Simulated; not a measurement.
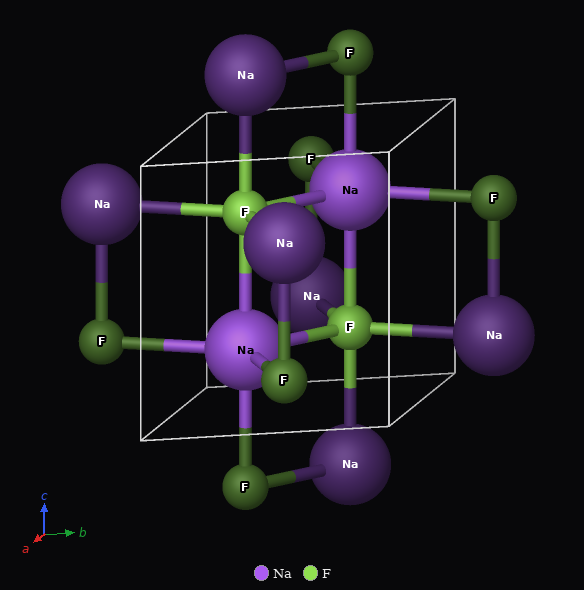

Structure drawing (ball-and-stick), viewed slightly off an axis. The parallelepiped is the conventional unit cell. Atoms outside the box are added where they are bonded to one inside, in fainter colours.

NaF, space group P6_3/mmc (No. 194), a = 4.093 Å, b = 4.093 Å, c = 4.469 Å, α = 90.00°, β = 90.00°, γ = 120.00°. The model was built from a structure type filled with these elements by a generator (whether the compound takes this form wasn't checked). The cell was then strained or its atoms displaced on purpose. The program was used for an electronic-structure calculation on it.

This one geometry was computed with an electronic-structure code (DFT, plane waves, PAW) at three levels of theory: HSE06, PBE and r2SCAN. It was relaxed with r2SCAN and then strained.

### Which level gives the highest pressure at this volume, and what does that say about its equilibrium volume?

Highest: PBE (-0.4 GPa), which points to the largest equilibrium volume. Lowest, with the smallest volume: r2SCAN (-2.5 GPa). Levels within 0.5 GPa of each other can't be told apart.

### How does the band gap change with the level of theory?

PBE: a gap of 5.42 eV, direct; r2SCAN: a gap of 6.07 eV, direct; HSE06: a gap of 7.45 eV, direct.

### Collect the results in a table.

| level | cutoff (eV) | k-mesh of the run's cell | gap (eV) | pressure (GPa) |
| --- | --- | --- | --- | --- |
| HSE06 | 420 | 6×6×4 | 7.45 | -1.6 |
| PBE | 420 | 12×12×6 | 5.42 | -0.4 |
| r2SCAN | 500 | 12×12×6 | 6.07 | -2.5 |

Gaps are taken on the k-mesh, the band path or extra points of each run.

Wall-clock times with 4 atoms in the input: PBE single point, 1.4 s; r2SCAN single point, 3.7 s; HSE06 single point, 18 s. They ran on 4 threads (processor not recorded). The times give a sense of scale, and aren't a controlled comparison. The program was a development build.
